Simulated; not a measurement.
TaBiO$_{4}$

Input

```
crystal:
  lattice:
    - [3.1651653982, -3.7064892705, 0.0]
    - [3.1651653982, 3.7064892705, 0.0]
    - [0.0, 0.0, 5.1776616831]
  atoms:
    - { symbol: Ta, position: [0.5, 0.5, 0.0228082512] }
    - { symbol: Bi, position: [0.0, 0.0, 0.8269845905] }
    - { symbol: O, position: [0.5, 0.5, 0.6537063675] }
    - { symbol: O, position: [0.7593669271, 0.2406330729, 0.0464174502] }
    - { symbol: O, position: [0.2406330729, 0.7593669271, 0.0464174502] }
    - { symbol: O, position: [0.5, 0.5, 0.3954197103] }
basis:
  ecutwfc: 420
kpoints:
  mp_grid: { grid: [8, 8, 8] }
hamiltonian:
  xc: pbe
scf:
  occupations: { method: gaussian, width: 0.1 }
output:
  forces: true
  stress: true
  eigenvalues: true
  write_density: true
  write_potential: true
  elf: true
  volumetric_format: npy
relax:
  adjacent_minimum: "off"
  f_tol: 0.01
  max_steps: 80
  cell: { stress_tol: 0.05 }
```

Launched as:

```sh
dft run input.yaml --threads 1 --pin off --max-ram 2560MiB --backend cpu --events-out ev --progress --plain --runs-dir out
```

Below, planes, directions and counts refer to the conventional cell (a = 6.35 Å, b = 7.40 Å, c = 5.17 Å, α = 90.00°, β = 90.00°, γ = 90.00°).

The fields are those of the relaxed geometry.

Space group Cmm2; a structure generated by program, which may or may not match a known phase.

Method: DFT PBE, scalar-relativistic, plane waves, PAW.

> What will maps of the valence pseudo-density and electron localisation function show?

O–O (1.34 Å): ρ is about 2.6 e/Å³ halfway; the ELF peaks at about 0.80 between the atoms (a shared electron pair).
Ta–O (1.91 Å): ρ is about 0.96 e/Å³ halfway; the ELF peaks at about 0.75 in the valence shell of O, 0.5 Å from its nucleus, and drops to about 0.15 between the two atoms; no shared electron pair shows on this line.

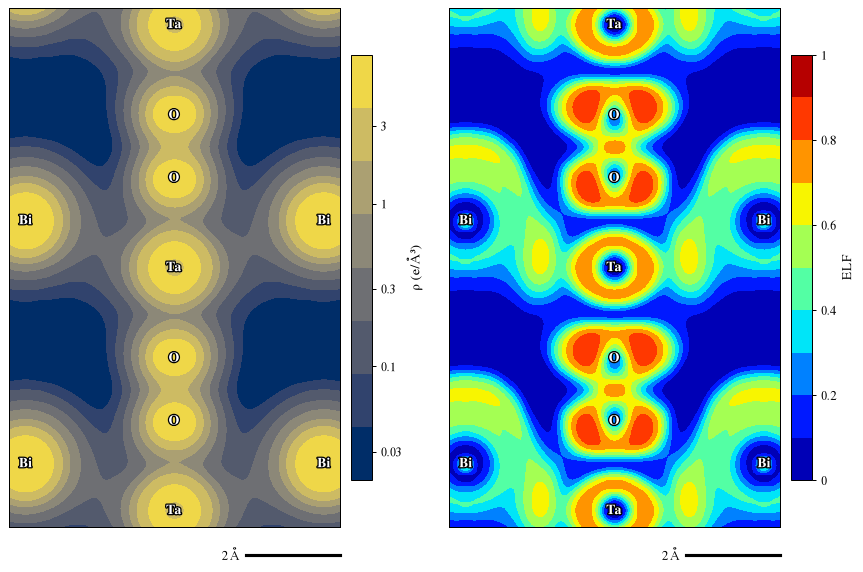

Computed valence pseudo-density and electron localisation function on the (010) plane of the conventional cell, in this order. 

The density is the valence pseudo-density of a PAW calculation; it isn't the true density close to the nuclei.

Time and hardware: the PBE cell relaxation behind this (6 atoms in its input) needed 8 min (wall time) on one thread of Intel Xeon Platinum 8375C (Ice Lake), with a peak memory of 0.62 GiB. The host was shared with other jobs. The program was a development build.
